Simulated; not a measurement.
The input:

```
crystal:
  lattice:
    - [3.9768661582, 0.0, 0.0]
    - [-1.9884330791, 3.4440671204, 0.0]
    - [0.0, 0.0, 28.6376630509]
  atoms:
    - { symbol: Zr, position: [0.0, 0.0, 0.0] }
    - { symbol: Hf, position: [0.0, 0.0, 0.2486131167] }
    - { symbol: Hf, position: [0.0, 0.0, 0.5] }
    - { symbol: Hf, position: [0.0, 0.0, 0.7513868833] }
    - { symbol: Te, position: [0.6666666667, 0.3333333333, 0.1867598969] }
    - { symbol: Te, position: [0.6666666667, 0.3333333333, 0.4381260434] }
    - { symbol: Te, position: [0.6666666667, 0.3333333333, 0.6894841528] }
    - { symbol: Te, position: [0.6666666667, 0.3333333333, 0.9371419451] }
    - { symbol: Te, position: [0.3333333333, 0.6666666667, 0.0628580549] }
    - { symbol: Te, position: [0.3333333333, 0.6666666667, 0.3105158472] }
    - { symbol: Te, position: [0.3333333333, 0.6666666667, 0.5618739566] }
    - { symbol: Te, position: [0.3333333333, 0.6666666667, 0.8132401031] }
basis:
  ecutwfc: 420
kpoints:
  mp_grid: { grid: [12, 12, 2] }
  band_path:
    path:
      - [[0.0, 0.0, 0.0], [0.5, 0.0, 0.0], [0.33333333, 0.33333333, 0.0], [0.0, 0.0, 0.0], [0.0, 0.0, 0.5], [0.5, 0.0, 0.5], [0.33333333, 0.33333333, 0.5], [0.0, 0.0, 0.5]]
      - [[0.5, 0.0, 0.5], [0.5, 0.0, 0.0]]
      - [[0.33333333, 0.33333333, 0.5], [0.33333333, 0.33333333, 0.0]]
    npoints: 10
hamiltonian:
  xc: pbe
scf:
  occupations: { method: gaussian, width: 0.1 }
  n_extra_bands: 30
output:
  forces: true
  stress: true
  eigenvalues: true
  populations: true
  dos: { projected: true, de: 0.02, nscf_kmesh: { grid: [15, 15, 3] } }
  bader: false
  write_density: true
  write_potential: true
  elf: true
  volumetric_format: npy
```

Command:
```bash
dft run input.yaml --threads 1 --pin off --max-ram 2560MiB --backend cpu --events-out ev --progress --plain --runs-dir out
```

What does the calculation give for the electronic structure? The path is Γ–M–K–Γ–A–L–H–A|L–M|H–K.

A metal: bands cross the Fermi level along this path. At Γ the nearest levels lie 0.33 eV below and 0.26 eV above the Fermi level. The density of states at the Fermi level isn't well fixed here: it changes fast, and within 0.3 eV it runs from 1.5 to 5.1 per eV and cell.

The structure is an invented one, so it need not be a known or stable phase. Spin-orbit coupling is left out, which matters for Hf.

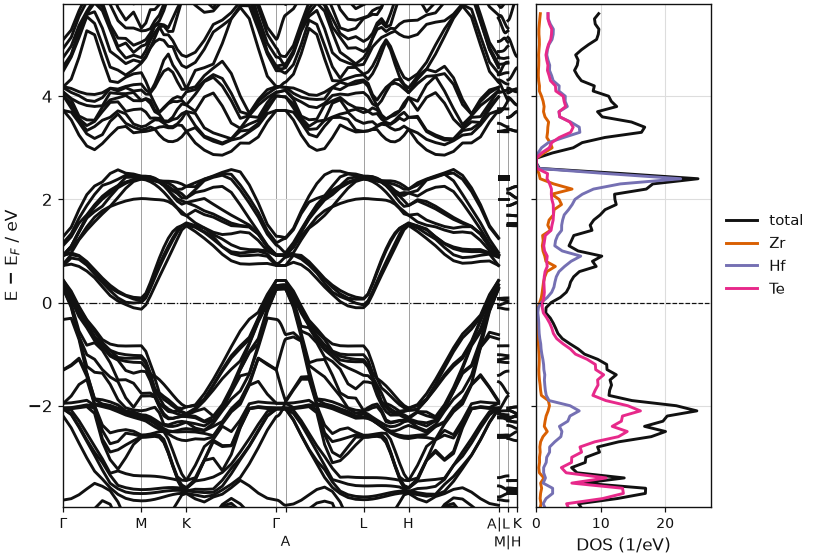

Band structure and density of states. Energies are counted from the Fermi level. The partial curves are projected on Löwdin-orthogonalised atomic shells.

The PBE single point behind this (12 atoms in its input) took 11 min on one thread of Arm Neoverse V2, with a peak memory of 2.1 GiB. The host was shared, so the time is rough. The program was a development build.
